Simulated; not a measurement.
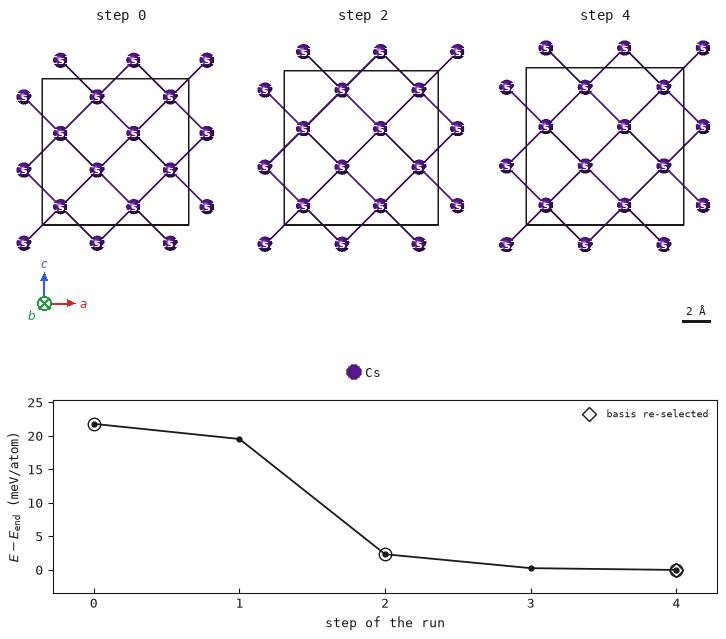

Frames of a relaxation of crystalline Cs (a generated structure, set up in Fd-3m), marked on the history of the run. Style: ball-and-stick. Shown: the conventional cell (4 times the calculation's cell), along the b axis. Lengths and directions refer to the drawn axes.

Phase: diamond.

Computed with DFT, PBE, plane waves (420 eV) with PAW, scalar-relativistic.

The input:
```yaml
crystal:
  lattice:
    - [0.0, 5.3027061682, 5.3027061682]
    - [5.3027061682, 0.0, 5.3027061682]
    - [5.3027061682, 5.3027061682, 0.0]
  atoms:
    - { symbol: Cs, position: [0.125, 0.125, 0.125] }
    - { symbol: Cs, position: [0.875, 0.875, 0.875] }
hamiltonian:
  xc: pbe
  pseudopotentials:
    kind: paw
    paw:
      Cs: "pseudopotentials/Cs.paw"
basis:
  ecutwfc: 420
  fft_grid_basis: typed
kpoints:
  mp_grid: { grid: [5, 5, 5], shift: [0, 0, 0] }
magnetization:
  spin_polarized: false
scf:
  occupations: { method: fermi_dirac, width: 0.1 }
relax:
  max_steps: 60
  f_tol: 0.01
  cell: {}
output:
  write_density: true
  write_potential: true
  elf: true
  volumetric_format: npy
```

Launched with:
```bash
dft run input.yaml --threads 1 --pin off --max-ram 3584MiB --backend cpu --events-out ev --progress --plain --runs-dir out
```

What happens along the run?

Answer. No atom moves by more than 0.005 Å relative to the cell. Cell: a = b = c 10.605 → 11.400 Å (+7.5 %). Volume +24.2 %. Near-neighbour distances that change, for instance: Cs1–Cs2 4.592 → 4.936 Å. The space group stays Fd-3m (No. 227). The energy falls by 21.8 meV per atom in 3 accepted moves (4 points after the start). All forces vanish by symmetry, so only the cell relaxes. Pressure: 0.21 GPa at the start and 0.01 GPa at the end. The SCF was repeated once at an unchanged geometry on a basis and grid sized afresh for the cell, which shifted the energy by 0.3 meV per atom at most. The run took 29 s on 1 thread of Intel(R) Xeon(R) Platinum 8259CL CPU @ 2.50GHz (Skylake/Cascade Lake) (shared host), peak memory 0.7 GiB. Energy changes below include the shifts from bases selected anew. From step 0 to 2: volume +16.7 %, energy −19.5 meV per atom. From step 2 to 4: volume +6.4 %, energy −2.3 meV per atom.

```tsv
step	E − E(0), meV/atom	pressure, GPa	volume, Å³/atom	note
0	0.00	0.21	149.105	
1	-2.26	0.19	150.911	
2	-19.46	0.06	173.977	
3	-21.54	0.01	185.182	
4	-21.81	0.01	185.182	same geometry, new basis
```
